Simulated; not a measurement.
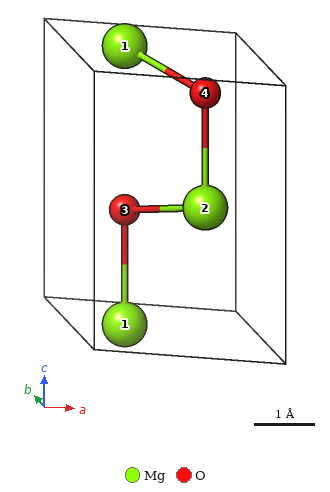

Fig. 1: The structure as given in the input (ball-and-stick view of the cell of the calculation, seen slightly off an axis; atoms are numbered from 1 in the order of the input). Near neighbours in the crystal (not all of them lie inside the picture): Mg has 4 O at 1.97 to 2.00 Å; O has 4 Mg at 1.97 to 2.00 Å.

**Band-structure calculation of MgO**

- system: MgO (P6₃mc, 4 atoms in the cell)
- method: DFT, PBE, plane waves, PAW, no spin polarisation

The structure was built on a prototype by a generator. The geometry comes from this level: r2SCAN (a point of a series of strains). It belongs to a series of runs on one base structure; here: epitaxial_xy strain +1.5%. Figures and captions count atoms from 1; the log counts them from 0 in places.

**What the program printed**
```
scf.n_extra_bands = 5 over 16 filled bands (N_el = 32.0): the run solves 21 bands
Engine: dft, aarch64-unknown-linux-gnu
Pseudopotentials: kind: paw
Pseudopotential: Mg, paw, valence charge 10, recommended cutoff 420 eV (normal), Mg.paw
Pseudopotential: O, paw, valence charge 6, recommended cutoff 420 eV (normal), O.paw
Functional definition: PBE
  parameter kappa = 0.804
  parameter beta = 0.06672455060314922
  exchange = pbe_x(kappa = kappa, mu = beta*pi^2/3)
  correlation = pbe_c(beta = beta)
Crystal: 4 atoms, lattice volume = 46.809 Å³
Basis set: ecut = 420 eV, 917 PW (Γ), exchange–correlation on 48×48×72 points (8 copies of the dense FFT grid, shifted against one another)
Bands: 21, of which v1, the nominal top of the filled ones, is band 16 counted from 1 (15 counted from 0)
Symmetry: 12 space group operations
Space group: P63mc (ITA 186), of the structure as read, at distance tolerance 3.6e-5 Å
k-points: 76 of 864 (time reversal used)
Non-local potential: Mg, projectors of the file, l = 0: 3, l = 1: 2, l = 2: 1
Non-local potential: O, projectors of the file, l = 0: 2, l = 1: 2, l = 2: 1
PAW form: soft (Blöchl's): semilocal exchange-correlation on the pseudo side does not see the compensation charge
PAW one-centre angular grid: Mg, 110 points (default); XC on 64 Gauss nodes
PAW one-centre angular grid: O, 110 points (default); XC on 64 Gauss nodes
Initial density: superposition of atomic densities (neutral atoms: chi_scale 0, normalization atom), corrected by the library's trained network
Initial wavefunctions: pseudopotential atomic-orbital guess
Functional: x = pbe(κ = 0.804, μ = 0.2195149727645171), c = pbe(β = 0.06672455060314922)
SCF iter   1: F=—  HF=-4987.979875 eV  |F-HF|=—  |Δ(HF+E_count)|=         —  Δρ=1.02e-3  dr2=2.82e-4  ethr=1.77e-3  ⟨swp⟩=6.1  Hψ=7701  notcnv=0
preconditioner: auto → Resta (q_TF=auto, 2.561 Å⁻¹)  ε∞=3.1  [insulator: Δε(μ)=3.389 eV  Ē_g=15.088 eV  σ=0.020 eV  W_gap=1.00  n_scr=20 (ndim 8)  ℏωp=21.7 eV  f_vac=0.035  D(μ)=0.00/eV (n_scr^D=0)  ε∞_Penn≈3.1]
SCF iter   2: F=—  HF=-4987.979567 eV  |F-HF|=—  |Δ(HF+E_count)|=   3.08e-4  Δρ=4.24e-4  dr2=3.56e-5  ethr=8.82e-7  ⟨swp⟩=2.2  Hψ=3692  notcnv=0  defer=13
SCF iter   3: F=—  HF=-4987.979656 eV  |F-HF|=—  |Δ(HF+E_count)|=   8.89e-5  Δρ=2.41e-4  dr2=1.62e-5  ethr=1.11e-7  ⟨swp⟩=2.0  Hψ=2558  notcnv=0  defer=13
SCF iter   4: F=—  HF=-4987.979663 eV  |F-HF|=—  |Δ(HF+E_count)|=   6.82e-6  Δρ=6.48e-5  dr2=9.14e-7  ethr=5.05e-8  ⟨swp⟩=2.0  Hψ=2829  notcnv=0  defer=13
SCF iter   5: F=—  HF=-4987.979662 eV  |F-HF|=—  |Δ(HF+E_count)|=   9.93e-7  Δρ=3.61e-5  dr2=4.92e-7  ethr=2.85e-9  ⟨swp⟩=2.0  Hψ=2736  notcnv=0  defer=13
SCF iter   6: F=-4987.979662 eV  HF=-4987.979662 eV  |F-HF|=7.54e-9  |Δ(HF+E_count)|=   2.03e-8  Δρ=3.74e-6  dr2=6.49e-9  ethr=3.13e-10  ⟨swp⟩=9.4  Hψ=10713  notcnv=0
SCF 1 converged in 6 iterations: F = -4987.979662 eV  dr2 = 6.49e-9
  greatest PAW one-centre occupation: 1.000 electrons in one spin orbital (limit 2), on the Mg atom at site 1 (counted from 0), in its partial waves of l = 0
```

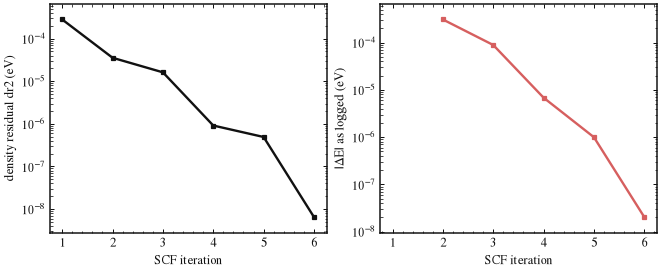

Fig. 2: Convergence of the self-consistent field: density residual dr2 and size of the energy change against the SCF iteration. The residual falls at every step.

```
NSCF: frozen V_eff on 6 k-points
SCF converged after 6 iterations
Free energy (F): -4987.979662 eV
Harris-Foulkes:  -4987.979662 eV  (|F-HF|=7.54e-9)
Internal energy: -4987.979662 eV  (E = F + TS)
E sigma→0 (E₀):  -4987.979662 eV
Fermi energy:    6.998294 eV
--- Per-component energies (eV) ---
  E_band       = -665.896404
  E_kinetic    = 508.874411
  E_local      = -3717.918586  (includes V_loc(G=0)·N_el)
  E_nonlocal   = 286.077000
  E_hartree    = 1324.698572
  E_xc         = -209.277728
  E_vxc        = -267.998838  (∫ρ·V_xc dr)
  E_paw        = -899.785436  (= ΣΔE_a)
  E_vpaw       = -124.330824  (= ΣTr[D̂ρ^β])
  E_aug_tail   = 0.004895  (compensation charges beyond the density's cutoff)
  E_ewald      = -2280.652791
  E_smearing   = -0.000000  (= −TS)
  E_closure    = -0.000000  (closes the sum)
  Σ components = -4987.979662   (vs F -4987.979662, Δ=0.00e0)
--- Forces (eV/Å), atoms counted from 1 ---
  atom   1  Mg     0.00000000     0.00000000    -0.02355466
  atom   2  Mg     0.00000000     0.00000000    -0.02355466
  atom   3  O     -0.00000000     0.00000000     0.02353119
  atom   4  O      0.00000000     0.00000000     0.02353119
  max |Σ_I F_I| component: 4.69e-5 eV/Å
--- Stress (GPa, compression-positive) ---
        3.292757      -0.000000       0.000000
        0.000000       3.292757       0.000000
        0.000000       0.000000       3.872187
  P = ⅓ Tr σ = 3.4859 GPa (34.859 kbar)
--- Band table (eV; the first three rows and the last of 76) ---
  k-point 0: bands = ["-66.7029", "-66.6976", "-33.5100", "-33.4578", "-33.4478", "-33.4478", "-33.4372", "-33.4372", "-11.1268", "-10.2281", "1.9280", "4.2885", "4.2885", "4.6947", "4.6947", "5.2923", "8.6866", "13.8344", "15.8274", "19.0575", "19.0575"]
  k-point 1: bands = ["-66.7025", "-66.6980", "-33.5066", "-33.4614", "-33.4471", "-33.4471", "-33.4379", "-33.4379", "-11.0698", "-10.2919", "2.0774", "4.3145", "4.3145", "4.6662", "4.6662", "4.8775", "9.1509", "13.3608", "16.3232", "19.0598", "19.0598"]
  k-point 2: bands = ["-66.7016", "-66.6989", "-33.4972", "-33.4711", "-33.4451", "-33.4451", "-33.4399", "-33.4399", "-10.9120", "-10.4633", "2.5133", "4.0387", "4.3865", "4.3865", "4.5893", "4.5893", "10.1480", "12.3992", "17.3910", "19.1714", "19.1714"]
  k-point 75: bands = ["-66.6988", "-66.6988", "-33.4934", "-33.4934", "-33.4561", "-33.4561", "-33.4515", "-33.4515", "-10.2564", "-10.2564", "2.4549", "2.4549", "3.0625", "3.0625", "4.8631", "4.8631", "13.6633", "13.6633", "15.2383", "15.2383", "17.9688"]
```

**File v_z.tsv**
```
# z_ang	v_es[eV]	v_tot[eV]
# format = dft-planar-average/11
# xc	pbe
# density_cutoff_ev	1680
# datasets	Mg=:simpson_from_first_knot:soft	O=:simpson_from_first_knot:soft
# lattice	3.337540512	0.000000000	0.000000000
# lattice	-1.668770256	2.890394870	0.000000000
# lattice	0.000000000	0.000000000	4.852291422
# sites	4
# site	12	0.000000000	1.926929913	-0.089585150
# site	12	1.668770256	0.963464957	2.336560561
# site	8	0.000000000	1.926929913	1.909194434
# site	8	1.668770256	0.963464957	4.335340145
0.000000	-3.745375e0	-1.479509e1
0.134786	-1.094676e0	-1.123728e1
0.269572	1.522567e0	-7.606158e0
0.404358	3.849123e0	-4.264960e0
0.539143	5.816375e0	-1.437803e0
0.673929	7.158211e0	2.856312e-1
0.808715	8.018914e0	1.153673e0
0.943501	8.528875e0	1.408590e0
1.078287	8.739185e0	1.090959e0
1.213073	8.376598e0	1.636595e-1
1.347859	6.889218e0	-1.970132e0
1.482645	4.777765e0	-4.922207e0
1.617430	2.456431e0	-8.076392e0
1.752216	-1.058669e-1	-1.139207e1
1.887002	-2.635054e0	-1.451493e1
2.021788	-4.659728e0	-1.680830e1
2.156574	-5.670220e0	-1.776684e1
2.291360	-5.389711e0	-1.710723e1
2.426146	-3.745375e0	-1.479509e1
2.560932	-1.094676e0	-1.123728e1
2.695717	1.522567e0	-7.606158e0
2.830503	3.849123e0	-4.264960e0
2.965289	5.816375e0	-1.437803e0
3.100075	7.158211e0	2.856312e-1
3.234861	8.018914e0	1.153673e0
3.369647	8.528875e0	1.408590e0
3.504433	8.739185e0	1.090959e0
3.639219	8.376598e0	1.636595e-1
3.774004	6.889218e0	-1.970132e0
3.908790	4.777765e0	-4.922207e0
4.043576	2.456431e0	-8.076392e0
4.178362	-1.058669e-1	-1.139207e1
4.313148	-2.635054e0	-1.451493e1
4.447934	-4.659728e0	-1.680830e1
4.582720	-5.670220e0	-1.776684e1
4.717506	-5.389711e0	-1.710723e1
```

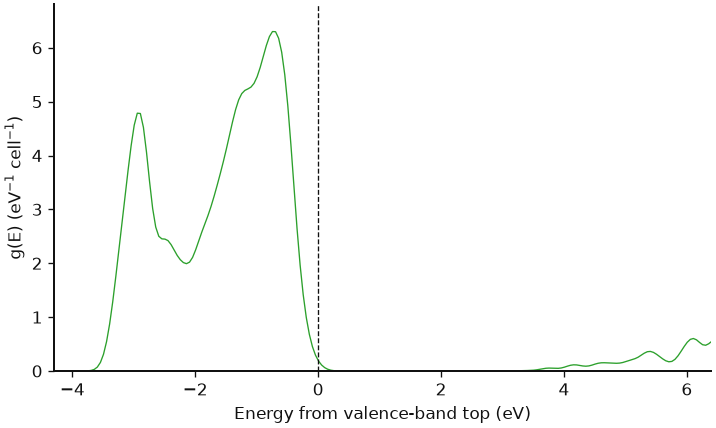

Fig. 3: Density of states (the curve is built from the levels of the k mesh with Gaussians 0.3 eV wide, which also blur the band edges), with energies from the valence-band top. There is a gap of 3.39 eV on the k-point mesh. Small ripples come from the finite k-point mesh.

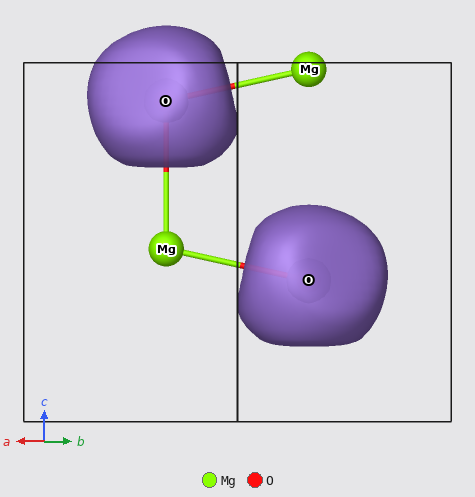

Fig. 4: Isosurface of the electron localisation function at 0.6 (purple), seen along [110]. Only the valence region is drawn (cores and ρ < 0.01 e/Å³ removed). Sticks mark near contacts. The outline is the cell set on symmetry axes. Profiles from the grid: Mg–O (1.97 Å): the ELF is about 0.35 at the midpoint. The fields are those of the smooth PAW valence density.

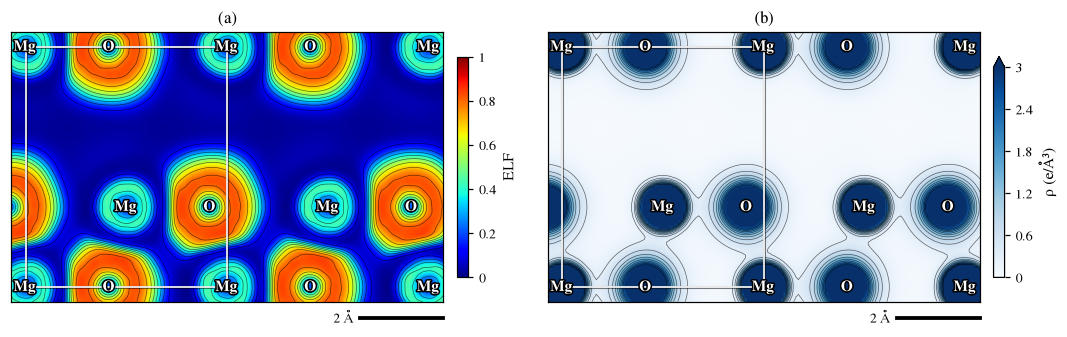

Fig. 5: (a) ELF; (b) valence electron density on the (110) plane of the conventional cell. Mg–O (1.97 Å): ρ at the midpoint is about 0.45 e/Å³; the ELF is about 0.35 at the midpoint. Away from the nuclei the density in this plane falls to 0.02 e/Å³ at its lowest.

This output came from the following input.

**Input**
```yaml
crystal:
  lattice:
    - [3.3375405124, 0.0, 0.0]
    - [-1.6687702562, 2.8903948699, 0.0]
    - [0.0, 0.0, 4.8522914223]
  atoms:
    - { symbol: Mg, position: [0.3333333333, 0.6666666667, -0.0184624423] }
    - { symbol: Mg, position: [0.6666666667, 0.3333333333, 0.4815375577] }
    - { symbol: O, position: [0.3333333333, 0.6666666667, 0.3934624423] }
    - { symbol: O, position: [0.6666666667, 0.3333333333, 0.8934624423] }
kpoints:
  mp_grid: { grid: [12, 12, 6] }
  band_path:
    path:
      - [0.0, 0.0, 0.0]
      - [0.5, 0.0, 0.0]
      - [0.3333333333, 0.3333333333, 0.0]
      - [0.0, 0.0, 0.5]
      - [0.5, 0.0, 0.5]
      - [0.3333333333, 0.3333333333, 0.5]
    npoints: 1
hamiltonian:
  xc: pbe
scf:
  occupations: { method: fermi_dirac, width: 0.02 }
  n_extra_bands: 5
output:
  forces: true
  stress: true
  eigenvalues: true
  write_density: true
  write_potential: true
  elf: true
  volumetric_format: npy
```

Launched with:
```bash
dft run input.yaml --threads 4 --pin off --max-ram 4608MiB --backend cpu --events-out ev --progress --plain --runs-dir out
```

**Key numbers**

- outcome: converged
- space group (tolerance 0.01 Å): P6₃mc (186)
- electrons treated: 32
- free energy: −4987.9797 eV
- Fermi energy: 6.998 eV
- gap on the k-point mesh: 3.39 eV
- pressure: 3.49 GPa
- largest force (length of the vector): 0.024 eV/Å
- hardware: 4 threads of Arm Neoverse V1, 24 GiB of memory available, shared host
- wall time: 2.1 s (CPU time 7.9 s)
- peak memory: 0.39 GiB
